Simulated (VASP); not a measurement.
## A series of single points on HfB2

System: HfB2 (Fm-3m, 3 atoms in the cell).
Method: Kohn-Sham DFT of a periodic cell, PBE, VASP PAW PBE potentials, recommended, no spin polarisation (VASP 6.6.1).

The 7 runs differ only in the geometry, by an even scaling of the cell at fixed fractional positions. The structure was built on a prototype by a generator; it need not be a known phase.

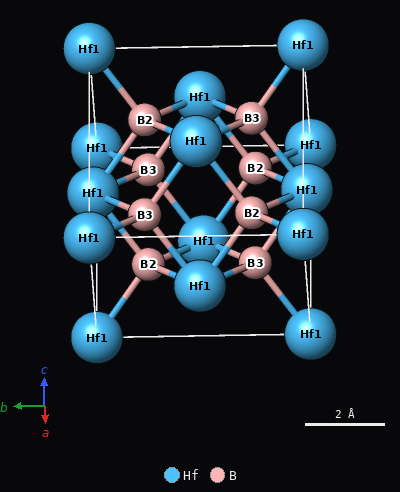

Figure 1. The structure of run 4 (ball-and-stick view of the cell 4 times as large as that of the calculation, set on its symmetry axes, seen at an oblique angle; atoms are numbered from 1 in the order of the input).

## INCAR of run 4
```
SYSTEM = HfB2
ALGO = Normal
EDIFF = 1E-7
ENCUT = 520
GGA = PE
ISIF = 2
ISMEAR = -1
LASPH = .TRUE.
LCHARG = .FALSE.
LREAL = .FALSE.
LWAVE = .FALSE.
NBANDS = 15
NELM = 100
PREC = Accurate
SIGMA = 0.05
```

## KPOINTS of run 4
```
k-points
0
G
  9 9 9
  0 0 0
```

## POSCAR of run 4
```
HfB2
1.0
    0.0000000000      2.7160800000      2.7160800000
    2.7160800000      0.0000000000      2.7160800000
    2.7160800000      2.7160800000      0.0000000000
Hf B
1 2
Direct
    0.0000000000      0.0000000000      0.0000000000
    0.2500000000      0.2500000000      0.2500000000
    0.7500000000      0.7500000000      0.7500000000
```

Command:
```bash
cat potpaw_PBE.64/Hf_pv/POTCAR potpaw_PBE.64/B/POTCAR > POTCAR
mpirun -np 1 vasp_std > vasp.out
```

Run 3 has the same physical settings and fractional positions; its lattice vectors (Å) are:
```
   0.000000    2.697851    2.697851
   2.697851    0.000000    2.697851
   2.697851    2.697851    0.000000
```

## Results, with one run withheld

```tsv
run	volume per atom (Å³)	free energy per atom, from the lowest run given (meV)	pressure (GPa)
1	12.556	24.53	9.66
2	12.824	11.21	6.30
3	13.091	?	?
4	13.358	0.00	0.47
5	13.625	1.26	−2.06
6	13.892	6.59	−4.39
7	14.159	15.67	−6.56
```

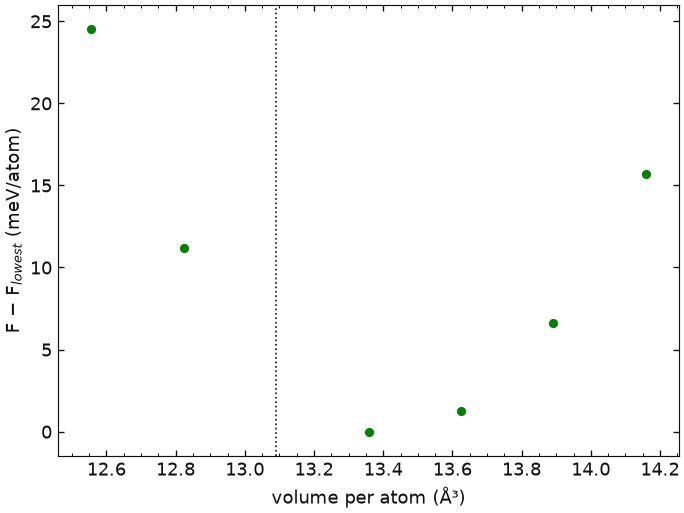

Figure 2. Free energy per atom of the runs given; the dotted line marks run 3.

Estimate the energy of run 3 from the others.

A cubic polynomial in V^(−2/3) (the Birch–Murnaghan form), fitted to the 6 runs given, misses them by at most 0.01 meV per atom. With x = V^(−2/3) − 0.17741 Å⁻², it reads F = −0.058173 + 213.02 x + 3.9366e+05 x² − 8.7087e+05 x³ (meV per atom). At run 3 it gives 3.19 meV per atom, and the run itself gives 3.17. The slope of the fit gives a pressure −dF/dV of 3.32 GPa there, and the run prints 3.27 GPa. The two needn't agree exactly: the fit is approximate, and the printed stress carries an error of its own. The fit has its minimum at 13.413 Å³ per atom, where V d²F/dV² gives 131 GPa: the bulk modulus at this level, since symmetry fixes the shape and the positions.

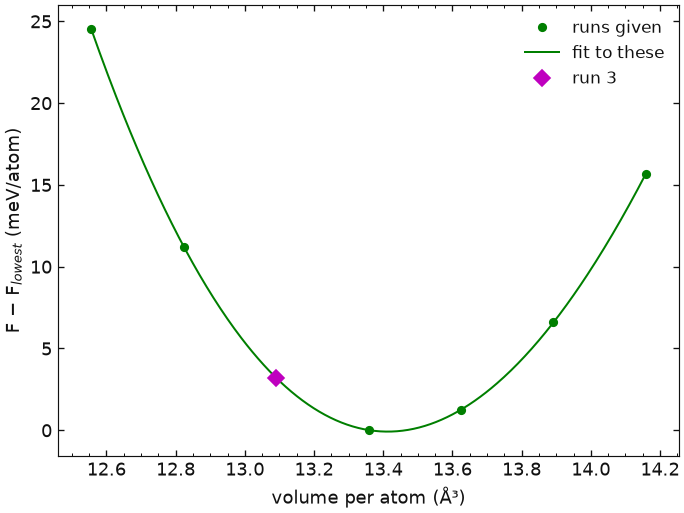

Figure 3. The fit and the withheld run.

## OSZICAR and lines of OUTCAR (run 3)
```
N       E                     dE             d eps       ncg     rms          rms(c)
DAV:   1     0.303744238606E+02    0.30374E+02   -0.78738E+03  1050   0.970E+02
DAV:   2    -0.207574650582E+02   -0.51132E+02   -0.47646E+02  1456   0.206E+02
DAV:   3    -0.222114234712E+02   -0.14540E+01   -0.14475E+01  1358   0.253E+01
DAV:   4    -0.222214034862E+02   -0.99800E-02   -0.99784E-02  1316   0.259E+00
DAV:   5    -0.222215133079E+02   -0.10982E-03   -0.10982E-03  1337   0.244E-01    0.575E+01
DAV:   6    -0.211922272165E+02    0.10293E+01   -0.18164E+00  1120   0.773E+00    0.370E+01
DAV:   7    -0.211651089993E+02    0.27118E-01   -0.10841E+00  1225   0.612E+00    0.450E+00
DAV:   8    -0.211047940875E+02    0.60315E-01   -0.36050E-01  1127   0.360E+00    0.404E-01
DAV:   9    -0.211017394311E+02    0.30547E-02   -0.18062E-02  1176   0.965E-01    0.394E-01
DAV:  10    -0.211018122847E+02   -0.72854E-04   -0.62384E-04  1352   0.164E-01    0.294E-01
DAV:  11    -0.211018461226E+02   -0.33838E-04   -0.33007E-05  1330   0.396E-02    0.245E-02
DAV:  12    -0.211018450776E+02    0.10450E-05   -0.15706E-06  1274   0.828E-03    0.222E-02
DAV:  13    -0.211018453429E+02   -0.26536E-06   -0.13936E-06  1190   0.759E-03    0.506E-03
DAV:  14    -0.211018453434E+02   -0.48817E-09   -0.58109E-08   854   0.170E-03
   1 F= -.21101845E+02 E0= -.21095080E+02  d E =-.135304E-01
[... from OUTCAR:]
  free energy    TOTEN  =       -21.10184534 eV
  energy without entropy =      -21.08831493  energy(sigma->0) =      -21.09508014
 E-fermi :   4.4729     XC(G=0): -11.1598     alpha+bet :-12.4470
  free  energy   TOTEN  =       -21.1018453434 eV
  energy  without entropy=      -21.0883149267  energy(sigma->0) =      -21.09508014
```

Notes: Spin–orbit coupling is left out, which matters for Hf.

Wall times with 3 atoms in the input: PBE equation of state (6 runs), 9.8 to 13 s each; PBE single point, 13 s. They ran on one MPI rank of Intel Xeon 6975P-C (Granite Rapids). Each time covers all that its run computed. The hosts were shared, so the times are rough.
